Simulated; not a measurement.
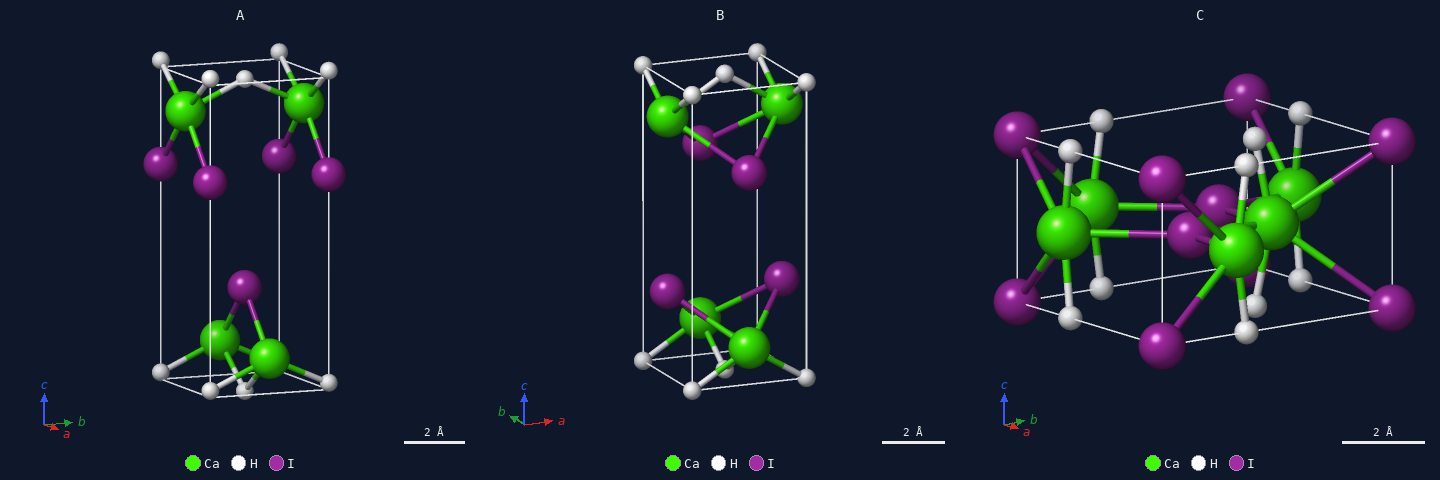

Three structures of CaHI, each relaxed to rest (conventional cells in solid outline, small ones repeated, each panel with its own scale). Method: DFT PBE, scalar-relativistic, plane waves, PAW, without spin polarisation.

What are the structures shown?

A: 6 atoms a cell on a primitive orthorhombic lattice, Pmmn; B: PbFCl type, P4/nmm; C: 9 atoms a cell on a primitive hexagonal lattice, P-62m.

Which of these is lowest in energy, and how far above it do the others lie?

B, then A (+167 meV/atom) and C (+299 meV/atom), energies at zero smearing.

Collect the results in a table.

| panel | structure | E − E(lowest) (meV/atom) | volume (Å³/atom) | gap (eV) |
| --- | --- | --- | --- | --- |
| B | P4/nmm | 0 | 26.7 | 3.76 |
| A | Pmmn | 167 | 32.0 | 2.27 |
| C | P-62m | 299 | 34.1 | 2.35 |

Some of these may be structure types tried for this composition rather than known phases, and the most stable form need not be among them. Gaps are taken on the k-mesh or band path of each run.

Wall time of the runs: PBE cell relaxation (2 runs, 6 to 9 atoms), 84 s to 3.1 min each on one thread of Intel Xeon 6975P-C (Granite Rapids); PBE elastic-constant run (6 atoms), 6.1 min on one thread of Arm Neoverse V2. Each time covers all that its run computed. The hosts were shared, so the times are rough. The program was a development build.
